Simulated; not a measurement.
This input was run:

```
crystal:
  lattice:
    - [9.670791, 0.030008, -0.031861]
    - [0.015004, 4.805585, -0.005249]
    - [-0.01593, -0.005249, 4.823447]
  atoms:
    - { symbol: Gd, position: [0.003028, 0.039622, 0.93033], spin: 7.0 }
    - { symbol: Gd, position: [0.55411, 0.981248, 0.059896], spin: -7.0 }
    - { symbol: Tl, position: [0.015733, 0.497497, 0.492409] }
    - { symbol: Tl, position: [0.502479, 0.484069, 0.555231] }
    - { symbol: Tl, position: [0.236461, 0.95265, 0.481437] }
    - { symbol: Tl, position: [0.792922, 0.917421, 0.457258] }
    - { symbol: Tl, position: [0.243121, 0.495956, 0.987497] }
    - { symbol: Tl, position: [0.752857, 0.462469, 0.993034] }
kpoints:
  mp_grid: { grid: [2, 4, 4], shift: [0.5, 0.5, 0.0] }
magnetization:
  spin_polarized: true
scf:
  occupations: { method: fermi_dirac }
  lower_state_search: "off"
  max_iter: 200
hamiltonian:
  pseudopotentials: { kind: paw }
  xc: pbe
basis:
  ecutwfc: 420
  fft_grid_basis: typed
output:
  forces: true
  stress: true
  eigenvalues: true
  bader: true
  populations: true
  elf: true
  write_potential: true
  volumetric_format: npy
  dos:
    e_range: [-12, 8]
    de: 0.05
    projected: { site_lists: { Gd: [Gd], Tl: [Tl] } }
checkpoint:
  read: saved_state
```

What Bader charges does it give?

The Bader charges are Gd +1.29 e and Tl from −0.53 to −0.33 e. Electrons move from Gd to Tl, 2.6 e a cell. The charges of the Tl atoms differ by up to 0.20 e, so they sit on unlike sites. The largest moments sit on Gd, up to 7.1 μB, 1 up and 1 down; the cell's net moment is 0.0 μB.

The atoms aren't at rest in this cell (largest force 1.8 eV/Å), so the relaxed material can differ. Spin-orbit coupling is left out, which matters for Tl and Gd.

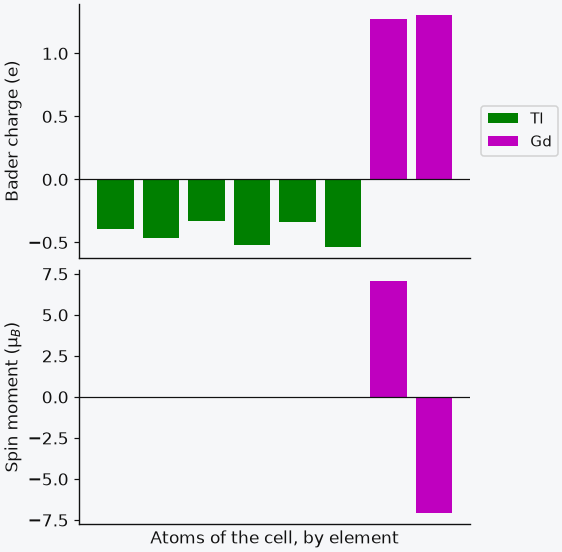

Bader charges of the atoms (positive: electrons lost), with their spin moments below.

Figure made from data computed with an electronic-structure code.

Timing: the run behind this (8 atoms in its input) needed 2.3 min of wall time on one thread (processor not recorded). The program was a development build.
